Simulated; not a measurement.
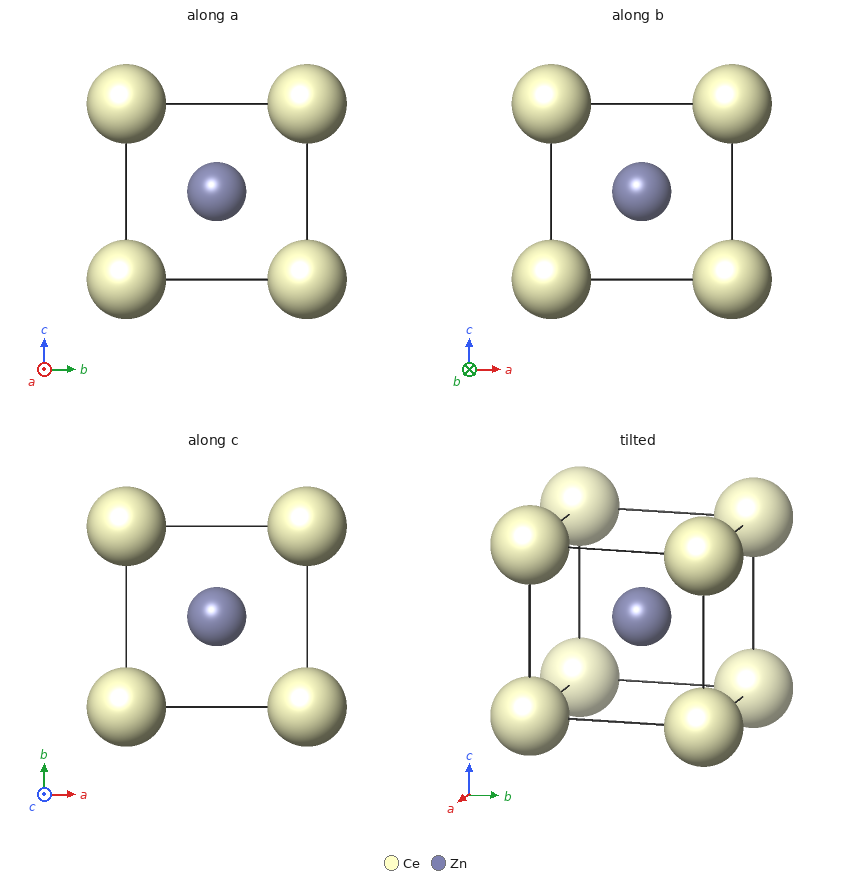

Shown here is a spheres-only view of the crystal, taken along the a axis, along the b axis, along the c axis and slightly off an axis. The conventional unit cell is drawn as a box.

Lattice parameters: a = 3.7186 Å, b = 3.7186 Å, c = 3.6124 Å, α = 90.000°, β = 90.000°, γ = 90.000°.

### Write down what is shown as a CIF with its space group and independent sites.

```cif
data_structure
_symmetry_space_group_name_H-M 'P 4/m m m'
_symmetry_Int_Tables_number 123
_cell_length_a 3.7186
_cell_length_b 3.7186
_cell_length_c 3.6124
_cell_angle_alpha 90.000
_cell_angle_beta 90.000
_cell_angle_gamma 90.000
_cell_volume 49.95
loop_
_atom_site_label
_atom_site_type_symbol
_atom_site_symmetry_multiplicity
_atom_site_Wyckoff_symbol
_atom_site_fract_x
_atom_site_fract_y
_atom_site_fract_z
_atom_site_occupancy
Ce1 Ce 1 a 0.0000 0.0000 0.0000 1
Zn1 Zn 1 d 0.5000 0.5000 0.5000 1
```

The initial geometry was a structure type known for this compound. The cell was then strained or its atoms displaced on purpose. It was relaxed at fixed volume with DFT PBE, scalar-relativistic, plane waves, PAW.

The PBE fixed-volume relaxation behind this (4 atoms in its input) needed 50 s of wall time on 2 threads of Arm Neoverse V2, with a peak memory of 0.73 GiB. The command was `dft run input.yaml --threads 2 --pin off --max-ram 2662MiB --backend cpu --events-out ev --progress --plain --runs-dir out`. The host was shared, so the time is rough. The program was a development build.
